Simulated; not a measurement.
System: WS$_{2}$.

The calculation's input:

```
crystal:
  lattice:
    - [3.1879104319, 0.0, 0.0399231729]
    - [0.0, 12.0681450008, 0.0]
    - [-0.0780677258, 0.0, 5.6726626343]
  atoms:
    - { symbol: W, position: [0.989851621, 0.5291521129, 0.692171018] }
    - { symbol: W, position: [0.010148379, 0.0291521129, 0.307828982] }
    - { symbol: W, position: [0.5113958997, 0.0401078464, 0.9071103428] }
    - { symbol: W, position: [0.4886041003, 0.5401078464, 0.0928896572] }
    - { symbol: S, position: [0.9887148308, 0.6776242685, 0.9777334121] }
    - { symbol: S, position: [0.0112851692, 0.1776242685, 0.0222665879] }
    - { symbol: S, position: [0.5121997791, 0.1454652221, 0.5263316903] }
    - { symbol: S, position: [0.4878002209, 0.6454652221, 0.4736683097] }
    - { symbol: S, position: [0.5101394997, 0.8915331034, 0.1952474814] }
    - { symbol: S, position: [0.4898605003, 0.3915331034, 0.8047525186] }
    - { symbol: S, position: [0.9893496224, 0.4241174467, 0.3126342831] }
    - { symbol: S, position: [0.0106503776, 0.9241174467, 0.6873657169] }
basis:
  ecutwfc: 420
kpoints:
  mp_grid: { grid: [12, 4, 6] }
hamiltonian:
  xc: pbe
  dispersion: d3bj
scf:
  occupations: { method: gaussian, width: 0.1 }
output:
  forces: true
  stress: true
  eigenvalues: true
  write_density: true
  write_potential: true
  elf: true
  volumetric_format: npy
relax:
  adjacent_minimum: "off"
  f_tol: 0.005
  max_steps: 80
  cell: { stress_tol: 0.05 }
```

Run with:

```sh
dft run input.yaml --threads 8 --pin off --max-ram 22528MiB --backend cpu --events-out ev --progress --plain --runs-dir out
```

Below, planes, directions and counts refer to the conventional cell (a = 3.19 Å, b = 5.68 Å, c = 11.91 Å, α = 90.00°, β = 90.00°, γ = 90.00°).

The fields are those of the relaxed geometry.

Space group Pmc2₁.

Level of theory: DFT PBE+D3(BJ), scalar-relativistic, plane waves, PAW.

> Predict the valence pseudo-density and electron localisation function between the atoms.

W–S (2.41 Å): ρ at the midpoint is about 0.59 e/Å³; the ELF peaks at about 0.80 in the valence shell of S, 0.8 Å from its nucleus, and is about 0.35 at the midpoint.
W–S (2.50 Å): ρ is about 0.53 e/Å³ halfway; the ELF peaks at about 0.90 in the valence shell of S, 0.8 Å from its nucleus, and is about 0.50 at the midpoint.

> Metal or insulator at this level of theory?

It has no gap at the Fermi level in this calculation; for some compounds with open d or f shells that is a failure of the functional, or of the magnetic order tried, and not a property.

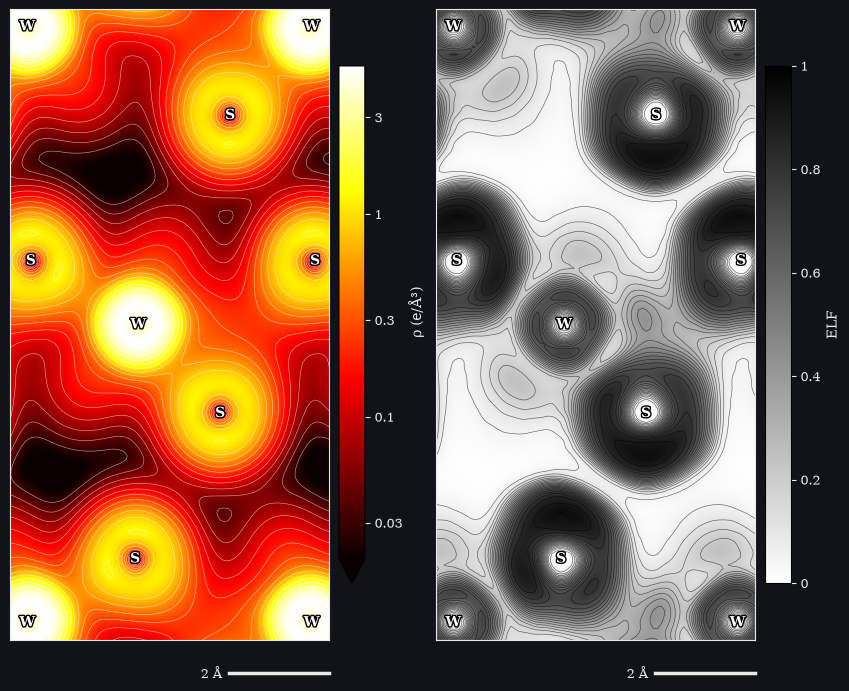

Computed valence pseudo-density and electron localisation function on the (100) plane of the conventional cell, in this order. 

Core electrons are frozen (PAW), and the valence fields are smoothed inside the atomic spheres.

Time and hardware: the PBE+D3(BJ) cell relaxation behind this (12 atoms in its input) took 2.5 min (wall time) on 8 threads of Arm Neoverse V1, with a peak memory of 1.6 GiB. The host was shared, so the time is rough. The program was a development build.
